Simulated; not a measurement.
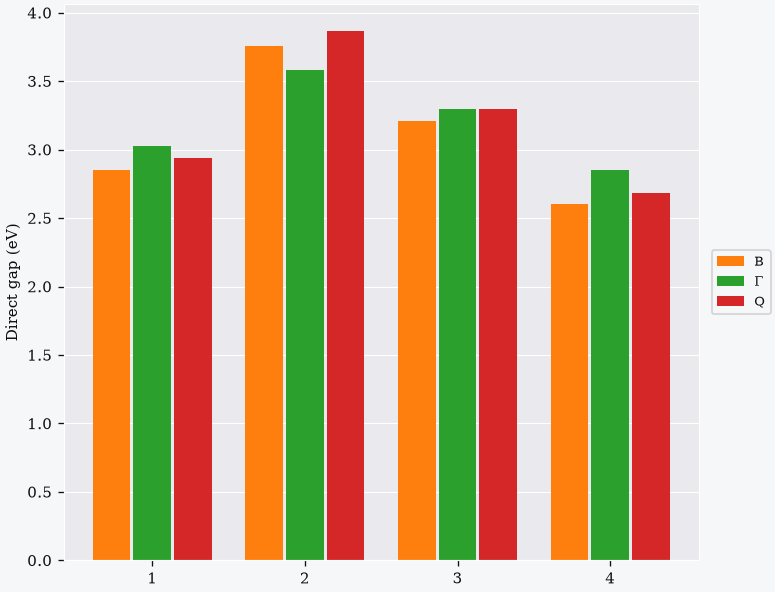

Direct gap at each named k point, by several methods on one cell of PtS₂, space group R-3m (No. 166), 3 atoms in the primitive cell, relaxed with r2SCAN+rVV10; a = 3.529 Å, c = 16.569 Å (hexagonal axes). All runs are without spin-orbit coupling and carry no moments. In reduced coordinates of the cell that was run, B is (0.811, 0.5, 0.189) and Q is (0.655, 0.345, 0). The smallest gap is indirect or lies off these points.

Question: Which column is which method? They are r2SCAN, dielectric-dependent PBE0, HSE06 and PBE.

Answer: 1 is r2SCAN; 2 is HSE06; 3 is dielectric-dependent PBE0; 4 is PBE.

| method | program | B (eV) | Γ (eV) | Q (eV) |
| --- | --- | --- | --- | --- |
| PBE | unnamed code | 2.60 | 2.85 | 2.68 |
| r2SCAN | unnamed code | 2.85 | 3.03 | 2.94 |
| dielectric-dependent PBE0 | unnamed code | 3.21 | 3.30 | 3.30 |
| HSE06 | unnamed code | 3.76 | 3.58 | 3.87 |

Question: Does dielectric-dependent PBE0 open these direct gaps by one amount over PBE?

Answer: The shifts are +0.61 eV at B, +0.45 eV at Γ and +0.62 eV at Q, and at points that aren't plotted +0.67 eV (L), +0.56 eV (F) and +0.49 eV (Z): over the named points that both runs hold, a spread of 0.23 eV on a mean of 0.56 eV, so one shift doesn't describe them.

Settings. PBE: built-in PAW set, 8×8×8 k mesh, 420 eV cutoff, Fermi-Dirac smearing of 0.02 eV. r2SCAN: built-in PAW set, 8×8×8 k mesh, 500 eV cutoff, fixed occupations. dielectric-dependent PBE0: built-in PAW set, 6×6×6 k mesh, 420 eV cutoff, fixed occupations. HSE06: built-in PAW set, 6×6×6 k mesh, 420 eV cutoff, fixed occupations.

These are four of the 6 methods that were run on this cell. Spin-orbit coupling is left out, which matters for Pt. The usual form of PtS2 is the layered CdI2 type. r2SCAN, dielectric-dependent PBE0 and HSE06: the PAW data sets were made with another functional. LDA, GGA and most meta-GGA functionals understate gaps. dielectric-dependent PBE0 and HSE06: the k mesh is thin for exact exchange. Over all k points computed the smallest gap is 1.06 eV in PBE, 1.18 eV in r2SCAN, 1.47 eV in dielectric-dependent PBE0 and 1.77 eV in HSE06. In reduced coordinates of the cell that was run, L is (0.5, 0, 0), F is (0.5, 0.5, 0) and Z is (0.5, 0.5, 0.5).

Run times: 4 timed runs behind this (inputs of 3 atoms) took 3.9 s to 3.8 min of wall time each, on 2 threads of Arm Neoverse V1. Of these: PBE band structure, 3.9 s; r2SCAN single point, 7.7 s; HSE06 single point, 3.2 min. Launch command: `dft run input.yaml --threads 2 --pin off --max-ram 2211MiB --backend cpu --events-out ev --progress --plain --runs-dir out`. This isn't a like-for-like benchmark. The hosts were shared with other jobs. The program was a development build.
